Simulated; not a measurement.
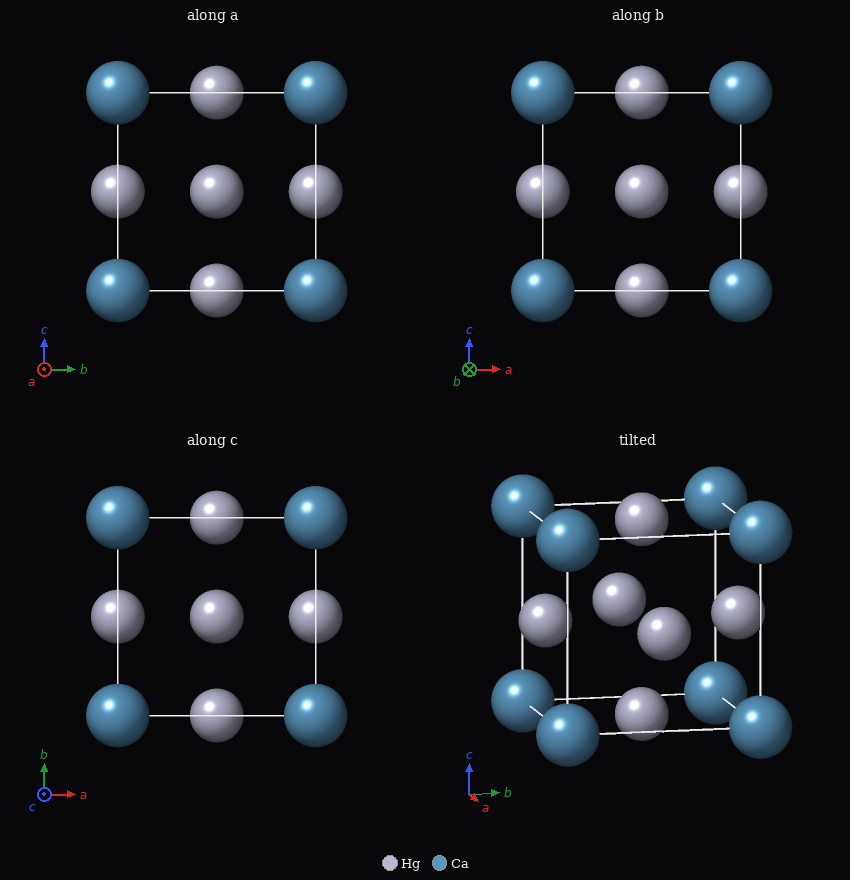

The figure gives a spheres-only picture of the atoms, viewed along the a axis, along the b axis, along the c axis and slightly off an axis. Thin lines show the conventional unit cell, with boundary atoms drawn in all their periodic places.

Lattice parameters: a = 4.649 Å, b = 4.649 Å, c = 4.649 Å, α = 90.00°, β = 90.00°, γ = 90.00°. Put a along x and b in the xy plane.

**Convert the drawing into a POSCAR file.**

```
Hg Ca
1.0
     4.649    0.000    0.000
     0.000    4.649    0.000
     0.000    0.000    4.649
Hg Ca
3 1
Direct
  0.0000 0.5000 0.5000
  0.5000 0.0000 0.5000
  0.5000 0.5000 0.0000
  0.0000 0.0000 0.0000
```

The model was built from a generated cell, made by putting these elements into a known structure type (the compound may or may not exist in this form). Atoms and cell were optimised with DFT, PAW plane waves, r2SCAN.

The run behind this (4 atoms in its input) took 21 s on 2 threads of AMD EPYC 7R43 (Zen 3), with a peak memory of 0.68 GiB. The host was shared, and the program was a development build.
